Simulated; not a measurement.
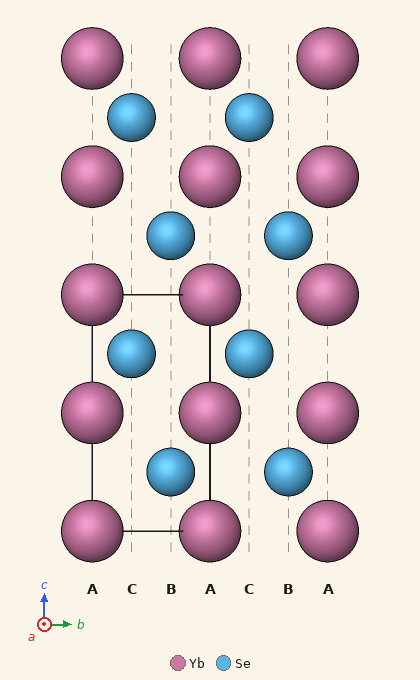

The picture looks along a close-packed row of the hexagonal mesh; c points upwards. The dashed lines mark the three columns A (0, 0), B (1/3, 2/3) and C (2/3, 1/3). The sequence starts with the first layer at or above the cell's origin.

The compound is YbSe, taken as the end point of a relaxation at fixed volume with the program, DFT PBEsol, scalar-relativistic, plane waves, PAW; the starting structure was generated, so it need not be a known form of this composition.

Question: List the layers of one repeat.

Answer: Yb(A) – Se(B) – Yb(A) – Se(C) (four layers in 6.88 Å).

Question: How are the Se layers alone stacked?

Answer: Se layers alone: BC, the hexagonal close-packed type.

Question: Which positions between or in the Se layers do the other atoms fill?

Answer: Yb: two octahedral sites (per hexagonal cell).

Run time: the PBEsol fixed-volume relaxation behind this (4 atoms in its input) needed 17 s of wall time on 4 threads (processor not recorded). The program was a development build.
